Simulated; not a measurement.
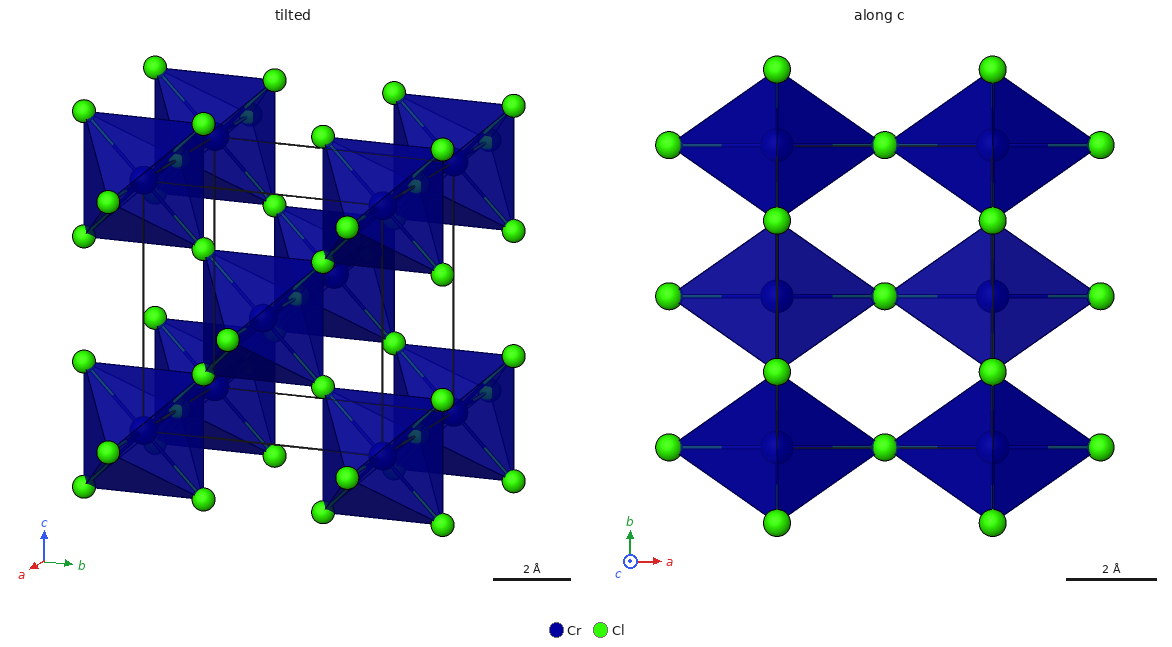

Polyhedral drawing of the structure, looking slightly off an axis and along the c axis. The frame is the unit cell; atoms at its boundary are shown with their periodic copies. A few atoms beyond the faces are included.

CrCl3, a = 4.829 Å, b = 6.768 Å, c = 6.768 Å, α = 90.00°, β = 90.00°, γ = 90.00°. Strictly the space group is P4/mmm (No. 123, within 0.01 Å). It is a distorted form of a primitive cubic structure, space group Pm-3m (No. 221) within 0.25 Å: ReO₃ type. Origin of the cell: a structure type filled with these elements by a generator (whether the compound takes this form wasn't checked). Earlier steps of the study, as a rule a relaxation of our own, may have changed the cell and positions, so they can lie some per cent off the listed ones. It went into a calculation with the program.

This one geometry was computed with an electronic-structure code (DFT, plane waves, PAW) at three levels of theory: PBE+U (U_eff = 6.00 eV on Cr d), PBE+U (U_eff = 3.70 eV on Cr d) and PBE+U (U_eff = 2.00 eV on Cr d).

**Which level gives the highest pressure at this volume, and what does that say about its equilibrium volume?**

Highest: PBE+U (U_eff = 6.00 eV on Cr d) (1.4 GPa), which points to the largest equilibrium volume. Lowest, with the smallest volume: PBE+U (U_eff = 2.00 eV on Cr d) (-1.3 GPa). Levels within 0.5 GPa of each other can't be told apart.

**How does the band gap change with the level of theory?**

All levels give a metal.

**Collect the results in a table.**

| level | cutoff (eV) | k-mesh of the run's cell | gap (eV) | pressure (GPa) | absolute moment (μB/atom) |
| --- | --- | --- | --- | --- | --- |
| PBE+U (U_eff = 6.00 eV on Cr d) | 420 | 6×6×3 | metal | 1.4 | 0.99 |
| PBE+U (U_eff = 3.70 eV on Cr d) | 420 | 6×6×3 | metal | 0.0 | 0.93 |
| PBE+U (U_eff = 2.00 eV on Cr d) | 420 | 6×6×3 | metal | -1.3 | 0.86 |

Gaps are taken on the k-mesh, the band path or extra points of each run.

Timing: 3 timed runs behind this (inputs of 8 atoms) took 25 s to 2.5 min of wall time each, on 2 threads of Arm Neoverse V2. Launch command: `dft run input.yaml --threads 2 --pin off --max-ram 2662MiB --backend cpu --events-out ev --progress --plain --runs-dir out`. The hosts were shared, so the times are rough. The program was a development build.
